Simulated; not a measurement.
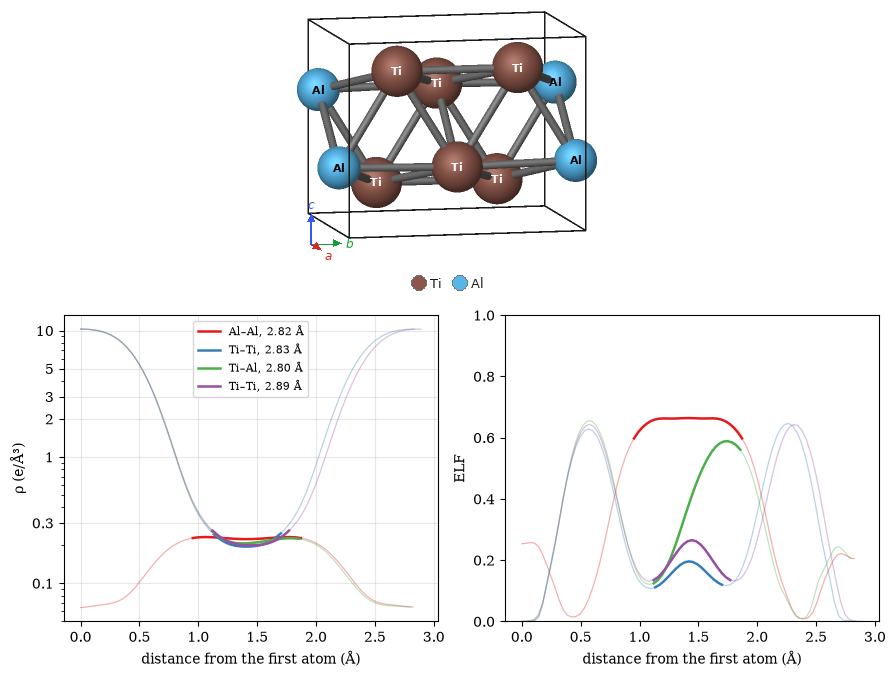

The picture shows: Ti₃Al. Valence pseudo-density and ELF along straight lines between neighbouring atoms. Thin, pale parts lie inside the atomic spheres. The structure is drawn too.

Space group Pmma (the run itself found P-1); a generated structure, not necessarily the stable one; computed without spin polarisation.

Theory: DFT PBE, scalar-relativistic, plane waves, PAW.

The density is the valence pseudo-density of a PAW calculation; it isn't the true density close to the nuclei.

The calculation's input:

```
crystal:
  lattice:
    - [4.866425, -0.044046, -0.00177]
    - [0.055253, 6.036627, -0.018461]
    - [0.001997, 0.014083, 4.575151]
  atoms:
    - { symbol: Ti, position: [0.145394683, 0.9232516405, 0.0115587601] }
    - { symbol: Ti, position: [0.0112501167, 0.1780631237, 0.5115454984] }
    - { symbol: Ti, position: [0.1454168925, 0.4328980901, 0.0115828051] }
    - { symbol: Ti, position: [0.5082591791, 0.4329077464, 0.5115087] }
    - { symbol: Ti, position: [0.5082381167, 0.9232611452, 0.5114861089] }
    - { symbol: Ti, position: [0.6424035971, 0.1780963072, 0.0115233782] }
    - { symbol: Al, position: [0.996882034, 0.6780989841, 0.511523493] }
    - { symbol: Al, position: [0.6567733814, 0.678059673, 0.0115434294] }
basis:
  ecutwfc: 420
kpoints:
  mp_grid: { grid: [7, 6, 7] }
hamiltonian:
  xc: pbe
scf:
  occupations: { method: gaussian, width: 0.1 }
  n_extra_bands: 8
output:
  forces: true
  stress: true
  eigenvalues: true
  populations: true
  dos:
    method: { smearing: { sigma: 0.1, scheme: gaussian } }
    projected: true
    de: 0.02
  write_density: true
  write_potential: true
  elf: true
  volumetric_format: npy
```

Run with:

```sh
dft run input.yaml --threads 2 --pin off --max-ram 5120MiB --backend cpu --events-out ev --progress --plain --runs-dir out
```

Below, planes, directions and counts refer to the conventional cell (a = 4.58 Å, b = 6.04 Å, c = 4.87 Å, α = 90.01°, β = 90.00°, γ = 90.00°).

Question: What can be read from the curves?

Answer: Al–Al (2.82 Å): the density is about 0.22 e/Å³ at the midpoint; the ELF peaks at about 0.65 between the atoms.
Ti–Ti (2.83 Å): ρ at the midpoint is about 0.2 e/Å³; the ELF is about 0.20 at the midpoint: no localised pair shows between them.
Ti–Al (2.80 Å): ρ is about 0.21 e/Å³ halfway; the ELF is about 0.35 at the midpoint.
Ti–Ti (2.89 Å): ρ at the midpoint is about 0.2 e/Å³; the ELF is about 0.25 at the midpoint: no shared electron pair shows on this line.

Time and hardware: the PBE single point behind this (8 atoms in its input) took 88 s on 2 threads of Intel Xeon at 2.5 GHz (Skylake/Cascade Lake), with a peak memory of 0.88 GiB. The host was shared with other jobs. The program was a development build.
